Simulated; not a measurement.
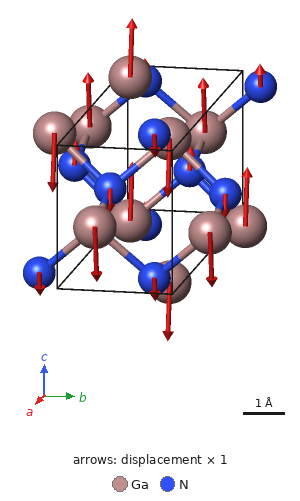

This is a relaxation of crystalline GaN (built on the GeS-62 type type). The starting structure is drawn; red arrows show the displacements (the part carried along by the change of the cell is left out), at their true length.

A ball-and-stick model of the cell of the calculation, seen slightly off an axis.

Method: DFT, PBEsol, plane waves, PAW. Settings: plane-wave cutoff 420 eV; k-point mesh 4 × 8 × 6; occupations fermi dirac; smearing width 0.03 eV; no spin polarisation; cell and atoms relaxed; force threshold 0.01 eV/Å; at most 120 steps.

### Atoms of which element are displaced furthest, and by how much?

Gallium: up to 1.47 Å, against 0.62 Å for nitrogen.

### What did the optimiser do to the structure, and how much energy did it gain?

The largest moves relative to the cell, 1.47 Å, are those of Ga atoms. Largest moves by element: Ga 1.47 Å, N 0.62 Å. The drawn cell changes as follows: a 8.672 → 5.958 Å (−31.3 %), b 2.898 → 3.259 Å (+12.4 %), c 3.638 → 5.377 Å (+47.8 %); the volume changes by +14.1 %. Some distances before and after: Ga–N 2.817 → 2.039 Å, Ga–N 1.961 → 1.881 Å, Ga–N 1.948 → 1.944 Å. New near contacts form: Ga–N (2.82 → 2.04 Å). Bond angles that change, for instance: N–Ga–N 93.7° → 117.7°, N–Ga–N 96.1° → 113.9°, Ga–N–Ga 96.1° → 113.9°. The space group stays Pnma (No. 62). Over 25 accepted moves (30 points after the start) the energy falls by 952 meV per atom. Largest force component: 1.2 eV/Å at the start, 0.0021 eV/Å at the end. Pressure: 0.55 GPa at the start and 0.01 GPa at the end. The line search rejected the trial step at point 13 of the run, counted from 0. At 4 points the geometry stayed and the basis and grid were re-selected for the new cell (energy shift of 64.7 meV per atom at most each time). Cost: 2.6 min on 4 threads of Arm Neoverse V1 (shared host), peak memory 0.58 GiB.

Limits of the set-up: without a dispersion correction the spacing of layers or molecules that only dispersion holds together is unreliable.
